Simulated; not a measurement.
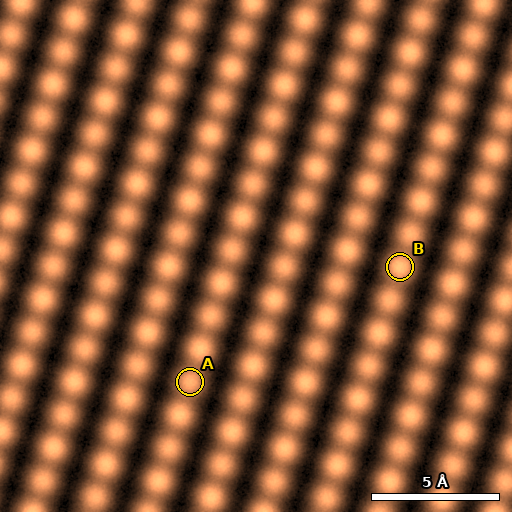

iDPC-like image of MoIr$_{3}$ (P6_3/mmc, No. 194) along [210]. Simulated as the projected potential of neutral atoms (B = 0.3 Å²) blurred by a 0.73 Å probe, the thin-sample limit of integrated differential phase contrast. The display is stretched by a gamma of 0.65; percentages refer to the linear signal. Shot noise was added. Model: the geometry relaxed with the program, DFT, PAW plane waves, pbe; the starting structure was generated, so it need not be a known form of this composition.

> Which atoms make up the marked columns?

A: Ir + Mo (1 Mo and 1 Ir per 9.59 Å along the beam; about 85 % of the brightest peak). B: Ir (2 Ir per 9.59 Å along the beam; the brightest kind). Brightness is counted from the darkest point of the image.

Cost: the run behind this (8 atoms in its input) took 76 s of wall time on 2 threads of Intel Xeon Platinum 8375C (Ice Lake), with a peak memory of 0.74 GiB. The host was shared, so the time is rough. The program was a development build.
